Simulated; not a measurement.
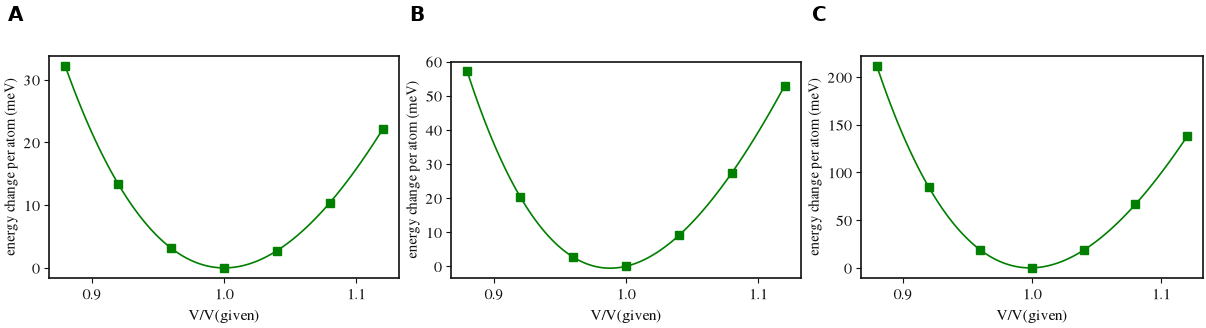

Each panel shows the energy change per atom against V/V(given) for one of these solids: Ru, P6/mmm (No. 191), 14.8 Å³/atom; Sr, P6_3/mmc (No. 194), 56.4 Å³/atom; Te, P6/mmm (No. 191), 33.3 Å³/atom.

Calculation: plane-wave DFT, scalar-relativistic PAW made under PBE with cores redone for the functional, no dispersion; the given relaxed cell is scaled uniformly, energy at zero smearing counts from the unscaled cell, pressure at the given Fermi-Dirac smearing is positive in compression. Level: BLYP, no spin polarisation.

### Which panel belongs to which solid?

A is Sr (energy change per atom from 0.00 meV to 32.18 meV, V0 56.42 Å³/atom, B0 10.4 GPa); B is Te (energy change per atom from 0.00 meV to 57.15 meV, V0 32.93 Å³/atom, B0 37.4 GPa); C is Ru (energy change per atom from 0 meV to 211 meV, V0 14.78 Å³/atom, B0 253 GPa).

Timing: 21 timed runs behind this (BLYP equation of state; inputs of 3 to 4 atoms) took 2 to 4.5 s of wall time each (median 3.3 s), on 2 threads of various Intel Xeon processors. The hosts were shared with other jobs. The program was a development build.
